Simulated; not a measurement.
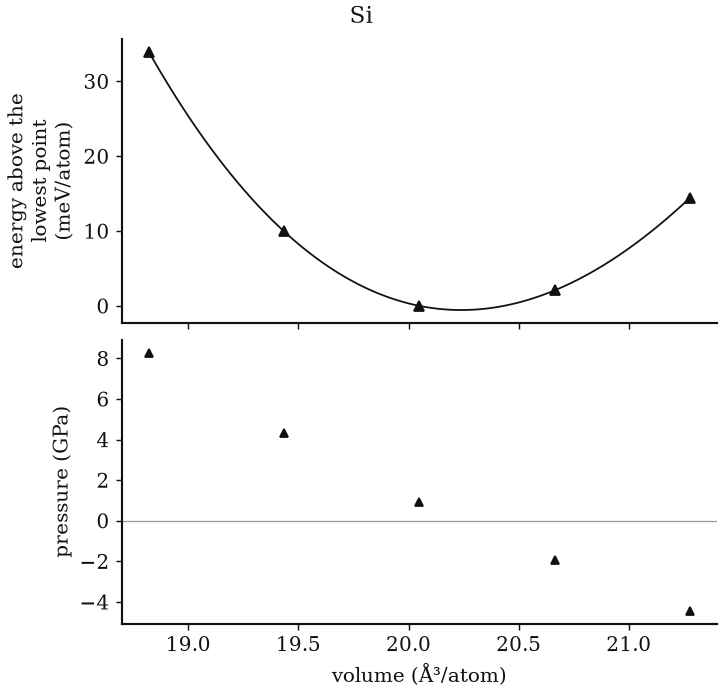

The plot gives the computed energy above the lowest point and pressure against volume for Si, space group Fd-3m (No. 227) (one of a set of cubic test structures, which need not be the stable phase).

How it was computed, with a development build: equation of state of a cubic crystal from periodic Kohn-Sham density functional theory without spin, third-order Birch-Murnaghan fit to the free energies; pressure corrected for the finite basis. Level: HSE06.

structure type diamond; atoms in cell 2; space group number 227; lattice centring face-centred primitive; k mesh 4×4×4; occupation method Fermi–Dirac; occupation width 0.05 eV; wave cutoff 700 eV; datasets hard PAW; density tolerance 1e-10 eV; bands 16; density cutoff ratio 4; search for lower states default; exchange singularity regularized.

Give the fitted equation-of-state parameters.

Answer. A third-order Birch–Murnaghan fit gives V0 = 20.24 Å³/atom, B0 = 98.2 GPa and B′ = 4.1.

What does the pressure do across the range?

Answer. It falls from 8.3 GPa at volume 18.82 Å³/atom to −4.4 GPa at 21.28 Å³/atom, and changes sign near 20.25 Å³/atom.

Limits of the calculation: modest k-mesh, values are not fully converged in k; pseudopotentials made with PBE, not this functional.
